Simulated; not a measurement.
ZnCdTe₂

Input file:

```
crystal:
  lattice:
    - [4.5095909226, 0.0, 0.0]
    - [-2.2547954613, 3.9054202996, 0.0]
    - [0.0, 0.0, 7.4524453621]
  atoms:
    - { symbol: Zn, position: [0.3333333333, 0.6666666667, 0.0038126827] }
    - { symbol: Cd, position: [0.6666666667, 0.3333333333, 0.5098329] }
    - { symbol: Te, position: [0.3333333333, 0.6666666667, 0.3635658735] }
    - { symbol: Te, position: [0.6666666667, 0.3333333333, 0.8927885238] }
basis:
  ecutwfc: 420
kpoints:
  mp_grid: { grid: [6, 6, 4] }
  band_path:
    path:
      - [[0.0, 0.0, 0.0], [0.5, 0.0, 0.0], [0.33333333, 0.33333333, 0.0], [0.0, 0.0, 0.0], [0.0, 0.0, 0.5], [0.5, 0.0, 0.5], [0.33333333, 0.33333333, 0.5], [0.0, 0.0, 0.5]]
      - [[0.5, 0.0, 0.5], [0.5, 0.0, 0.0]]
      - [[0.33333333, 0.33333333, 0.5], [0.33333333, 0.33333333, 0.0]]
    npoints: 14
hamiltonian:
  xc: lda
scf:
  occupations: { method: gaussian, width: 0.02 }
  n_extra_bands: 10
output:
  forces: true
  stress: true
  eigenvalues: true
  populations: true
  dos: { projected: true, de: 0.02, nscf_kmesh: { grid: [9, 9, 6] } }
  bader: true
  write_density: true
  write_potential: true
  elf: true
  volumetric_format: npy
```

Run with:

```sh
dft run input.yaml --threads 1 --pin off --max-ram 2560MiB --backend cpu --events-out ev --progress --plain --runs-dir out
```

Below, planes, directions and counts refer to the conventional cell (a = 4.51 Å, b = 4.51 Å, c = 7.45 Å, α = 90.00°, β = 90.00°, γ = 120.00°).

Space group P3m1; a structure generated by program, which may or may not match a known phase; computed pressure about −4 GPa in this cell.

Computed with DFT LDA, scalar-relativistic, plane waves, PAW.

In a PAW calculation such maps are meaningful between the atoms, not at the nuclei.

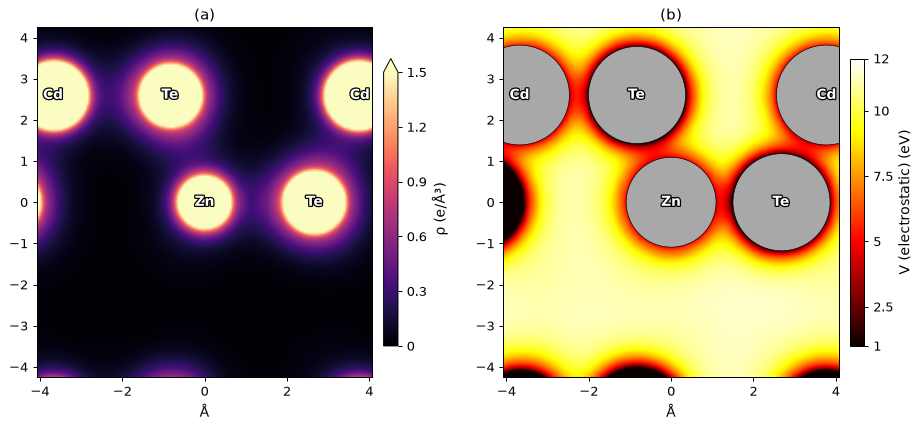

Figure 1. (a) valence charge density (pseudo); (b) electrostatic potential (local pseudopotential plus Hartree) felt by an electron on the (110) plane of the conventional cell. Grey discs cover the atomic cores in the potential map.

Question: Interpret the plot.

Answer:
- The section cuts through Zn, Cd and Te sites.
- Zn–Te (2.68 Å): ρ is about 0.4 e/Å³ halfway, with its minimum of 0.32 e/Å³ about 1.2 Å from Zn.
- Cd–Te (2.82 Å): the density is about 0.34 e/Å³ at the midpoint.
- Zn–Te (2.73 Å): ρ at the midpoint is about 0.36 e/Å³.
- Between the atoms the lowest density in this plane is 0.006 e/Å³.
- Outside the cores the potential energy rises away from the atoms and is highest about 2.7 Å from the nearest atoms; its zero is arbitrary.

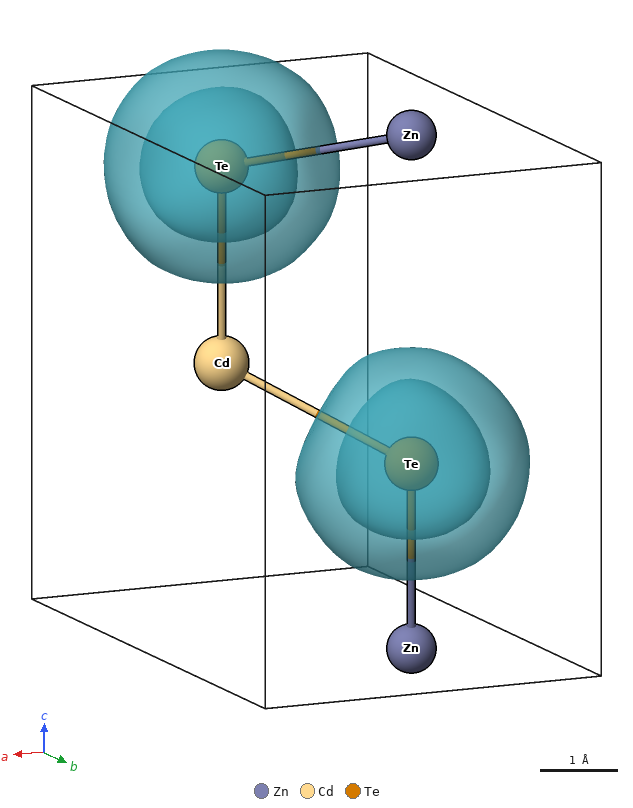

Figure 2. Isosurface of the electron localisation function at 0.55 (cyan), seen at an oblique angle. Only the valence region is drawn (cores and ρ < 0.01 e/Å³ removed). Sticks mark near contacts.

Question: Identify the bonds, lone pairs and shells in this picture.

Answer: The surface consists of two regions wrapped around Te (the valence shell of each), counted in one cell of 4 atoms. Any copies at cell faces, edges or corners count once.


Zn–Te (2.68 Å): the ELF peaks at about 0.70 in the valence shell of Te, 1.2 Å from its nucleus, and is about 0.65 at the midpoint. Cd–Te (2.82 Å): the ELF is about 0.50 at the midpoint.

Question: Which way does charge flow, and how much by Bader's partition?

Answer: Electrons move from Zn and Cd towards Te. Bader charges: Zn +0.48, Cd +0.44 and Te −0.46 e.

Question: Does the calculation make it a metal, or give it a gap?

Answer: It is gapped, with a Kohn–Sham gap of 0.39 eV at the computed k-points, an upper bound to the gap of this method.

Cost: the LDA single point behind this (4 atoms in its input) took 91 s of wall time on one thread of Intel Xeon at 2.7 GHz, with a peak memory of 0.65 GiB. The host was shared, so the time is rough. The program was a development build.
